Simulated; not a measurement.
## Electronic structure of PtS2 in real space

Input file:

```
crystal:
  lattice:
    - [0.0, 3.0471787415, 3.0471787415]
    - [3.0471787415, 0.0, 3.0471787415]
    - [3.0471787415, 3.0471787415, 0.0]
  atoms:
    - { symbol: Pt, position: [0.0, 0.0, 0.0] }
    - { symbol: S, position: [0.25, 0.25, 0.25] }
    - { symbol: S, position: [0.75, 0.75, 0.75] }
kpoints:
  mp_grid: { grid: [6, 6, 6] }
hamiltonian:
  xc: pbe
scf:
  occupations: { method: fermi_dirac, width: 0.02 }
relax:
  f_tol: 0.005
  cell: {}
output:
  write_density: true
  write_potential: true
  elf: true
  volumetric_format: npy
```

Launched as:

```sh
dft run input.yaml --threads 2 --pin off --max-ram 2211MiB --backend cpu --events-out ev --progress --plain --runs-dir out
```

Below, planes, directions and counts refer to the conventional cell (a = 5.97 Å, b = 5.97 Å, c = 5.97 Å, α = 90.00°, β = 90.00°, γ = 90.00°).

The fields are those of the run's last geometry, not of the input's.

Space group Fm-3m; started from the fluorite prototype, which need not be the ambient phase.

Level of theory: DFT, PBE, plane waves, PAW.

The density is the valence pseudo-density of a PAW calculation; it isn't the true density close to the nuclei.

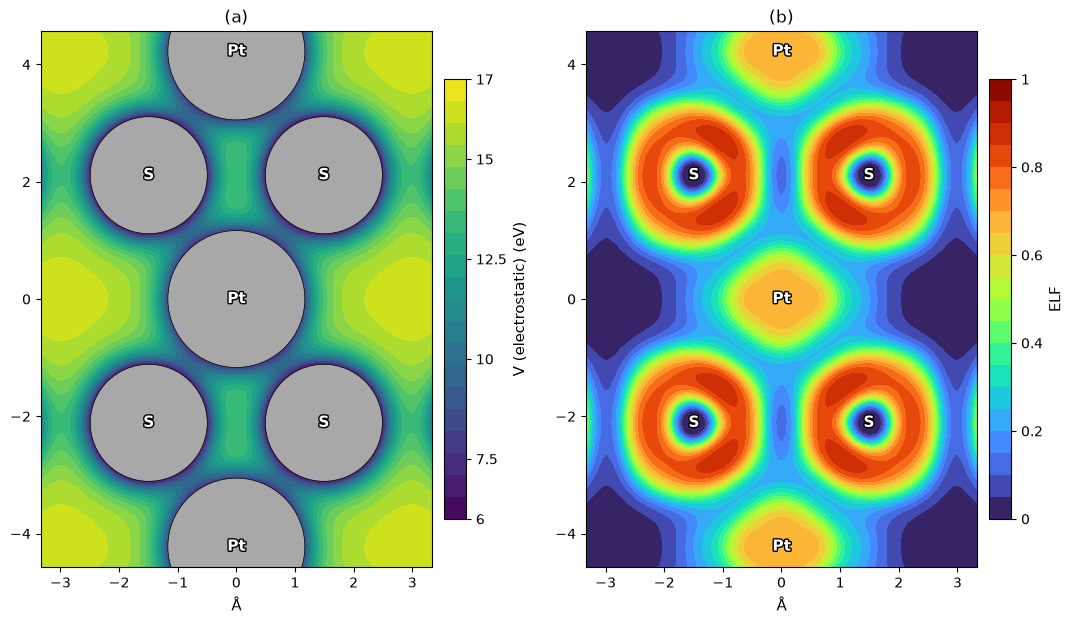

Figure 1. (a) electrostatic potential (local pseudopotential plus Hartree) felt by an electron; (b) ELF on the (011) plane of the conventional cell. Grey discs cover the atomic cores in the potential map.

Read the bonding off the picture.

- The plane passes through Pt and S nuclei.
- Pt–S (2.59 Å): the ELF peaks at about 0.90 in the valence shell of S, 0.7 Å from its nucleus, and drops to about 0.25 between the two atoms.
- The features right at Pt lie inside the PAW spheres, where the map follows smoothed inner orbitals and isn't to be read closely.
- Outside the cores the potential energy rises away from the atoms and is highest about 2.6 Å from the nearest atoms; its zero is arbitrary.

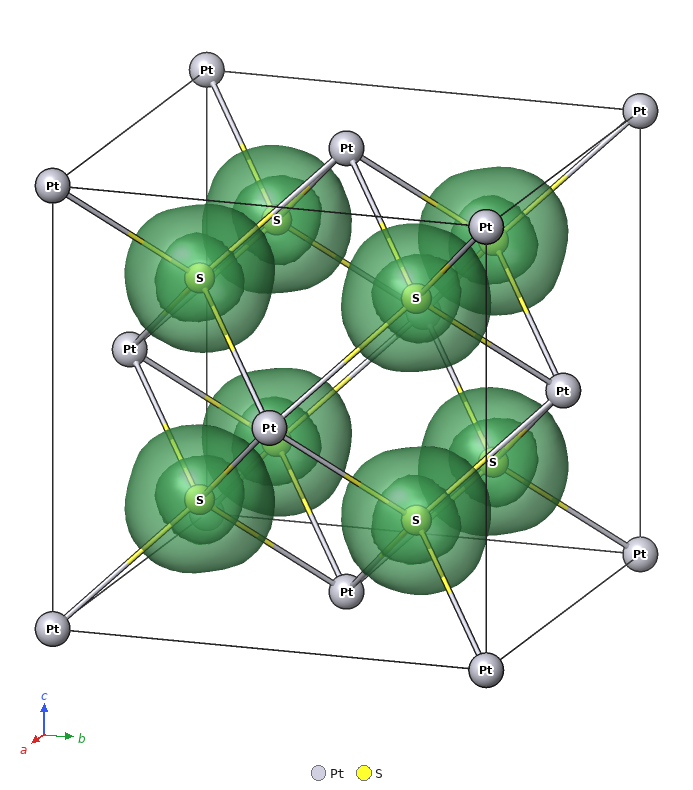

Figure 2. Isosurface of the electron localisation function at 0.75 (green), seen slightly off an axis. Core shells and regions of very low density are left out. Sticks mark near contacts.

Describe the localisation domains.

The ELF exceeds this value in eight regions wrapped around S (the valence shell of each), counted in one cell of 12 atoms. Any copies at cell faces, edges or corners count once.

Run time: the PBE relaxation behind this (3 atoms in its input) needed 5.5 s (wall time) on 2 threads of AMD EPYC 7R43 (Zen 3), with a peak memory of 0.38 GiB. The host was shared with other jobs. The program was a development build.
